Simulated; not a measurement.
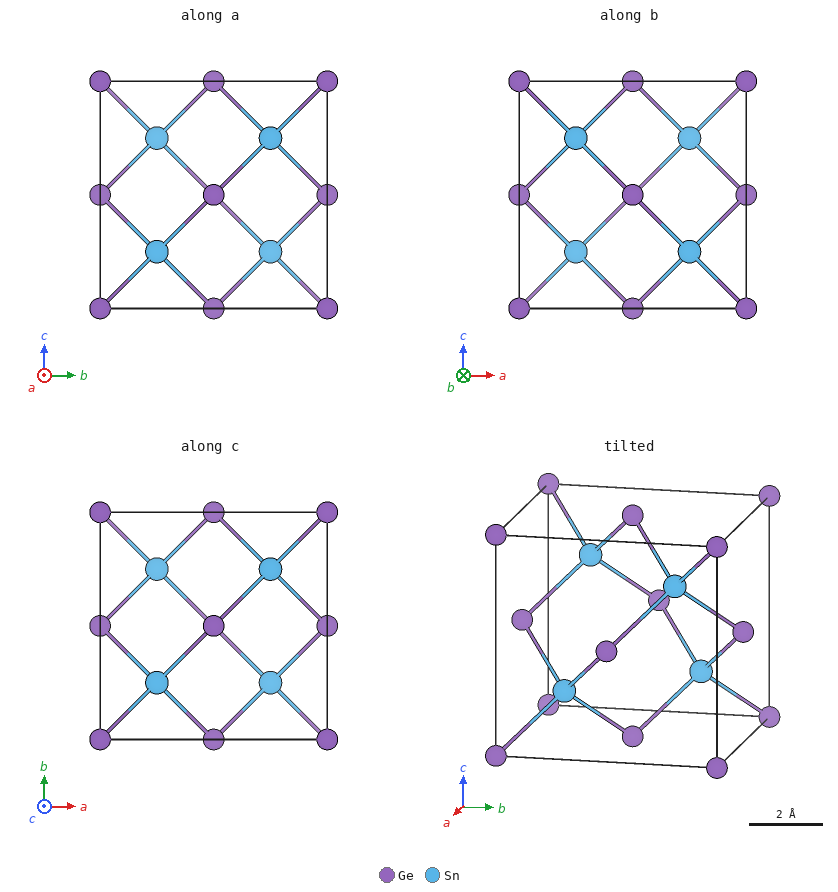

This ball-and-stick model is shown along the a axis, along the b axis, along the c axis and slightly off an axis. Thin lines show the conventional unit cell, with boundary atoms drawn in all their periodic places.

Lattice parameters: a = 6.267 Å, b = 6.267 Å, c = 6.267 Å, α = 90.00°, β = 90.00°, γ = 90.00°.

**Set out the cell and atoms as a table of Wyckoff sites.**

Space group F-43m (No. 216).
```json
{"atom": "Ge", "site": "4a", "x": "0.0000", "y": "0.0000", "z": "0.0000"}
{"atom": "Sn", "site": "4d", "x": "0.2500", "y": "0.2500", "z": "0.7500"}
```

Its origin is a structure type filled with these elements by a generator (whether the compound takes this form wasn't checked). Earlier steps of the study may have refined or changed the cell and positions. An electronic-structure calculation with the program was run on it.

The PBE single point behind this (2 atoms in its input) took 3.4 s of wall time on one thread of Arm Neoverse N1. The host was shared, and the program was a development build.
